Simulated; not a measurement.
System: zincblende YSb, space group F-43m (No. 216), 2 atoms in the primitive cell; at the first point, cubic a = 6.792 Å, relaxed at zero pressure beforehand. The cell is squeezed uniformly and kept in this structure, whether or not it stays the stable one. Method: LDA, all-electron LAPW, no spin polarisation, no spin-orbit coupling, 12×12×12 k mesh, Fermi-Dirac smearing of 0.1 eV.

Question: How will the gap change from 0 GPa to 207 GPa?

Answer: The gap falls from 1.31 eV at 0 GPa to 0.79 eV at 21 GPa and closes on the mesh between 21 GPa and 76 GPa.

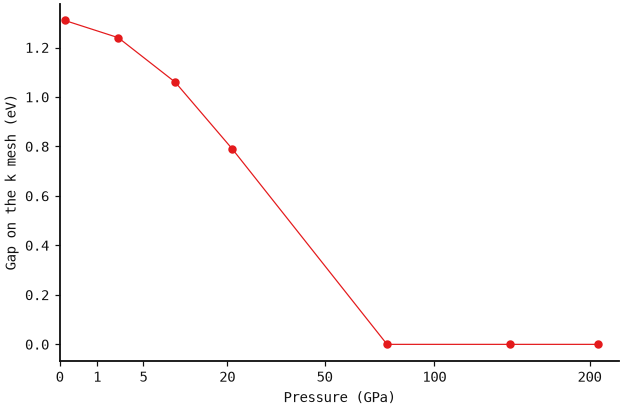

Smallest gap on the k mesh (the pressure axis goes as the square root).

```csv
pressure,gap (eV),V/V0
0 GPa,1.31,1.00
2.4 GPa,1.24,0.95
10 GPa,1.06,0.85
21 GPa,0.79,0.75
76 GPa,none,0.55
145 GPa,none,0.45
207 GPa,none,0.40
```

Spin-orbit coupling is left out, which matters for Sb. The usual form of YSb is rocksalt. LDA, GGA and most meta-GGA functionals understate gaps.

Run times: 7 timed runs behind this (inputs of 2 atoms) needed 46 to 80 s of wall time each (median 55 s), on one thread of Arm Neoverse V1. The hosts were shared, and the program was a development build.
